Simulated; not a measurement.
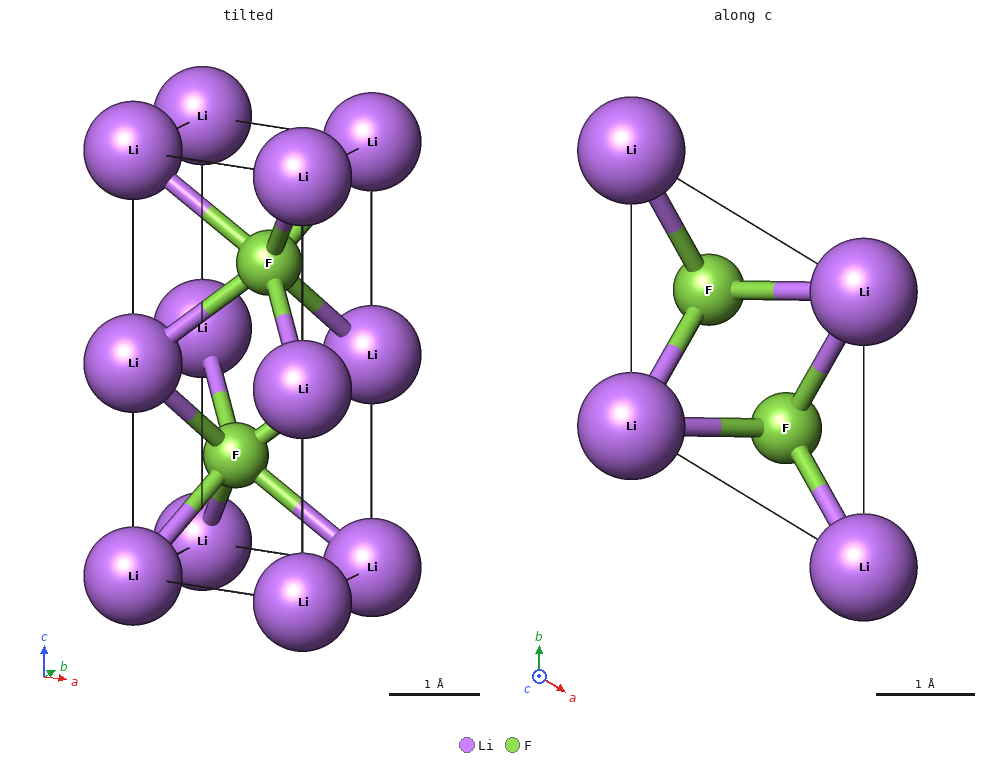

Ball-and-stick representation of a periodic structure, projected slightly off an axis and along the c axis. The box is the unit cell; atoms on or close to its faces, edges and corners are drawn wherever they repeat.

LiF, a = 2.776 Å, b = 2.813 Å, c = 4.783 Å, α = 90.00°, β = 90.00°, γ = 121.32°. Strictly the space group is P2_1/m (No. 11, within 0.01 Å). It is a distorted form of a primitive hexagonal structure, space group P6_3/mmc (No. 194) within 0.25 Å: nickel arsenide (NiAs) type. Source of the structure: a structure type filled with these elements by a generator (whether the compound takes this form wasn't checked). The cell was then strained or its atoms displaced on purpose. It was the input of a calculation with the program.

This one geometry was computed with an electronic-structure code (DFT, plane waves, PAW) at three levels of theory: r2SCAN, PBE and HSE06. It was relaxed with r2SCAN and then strained.

Which level gives the highest pressure at this volume, and what does that say about its equilibrium volume?

Highest: PBE (4.5 GPa), which points to the largest equilibrium volume. Lowest, with the smallest volume: r2SCAN (0.1 GPa). Levels within 0.5 GPa of each other can't be told apart.

How does the band gap change with the level of theory?

PBE: a gap of 9.17 eV, direct; r2SCAN: a gap of 10.14 eV, direct; HSE06: a gap of 11.49 eV, direct.

Collect the results in a table.

| level | cutoff (eV) | k-mesh of the run's cell | gap (eV) | pressure (GPa) |
| --- | --- | --- | --- | --- |
| r2SCAN | 500 | 12×12×6 | 10.14 | 0.1 |
| PBE | 420 | 12×12×6 | 9.17 | 4.5 |
| HSE06 | 420 | 9×9×4 | 11.49 | 1.3 |

Gaps are taken on the k-mesh, the band path or extra points of each run.

Wall time of the runs with 4 atoms in the input: PBE single point, 1.8 s; r2SCAN single point, 3.9 s; HSE06 single point, 38 s. They ran on 4 threads (processor not recorded). Launch command: `dft run input.yaml --threads 4 --pin off --max-ram 3686MiB --backend cpu --events-out ev --progress --plain --runs-dir out`. The times give a sense of scale, and aren't a controlled comparison. The program was a development build.
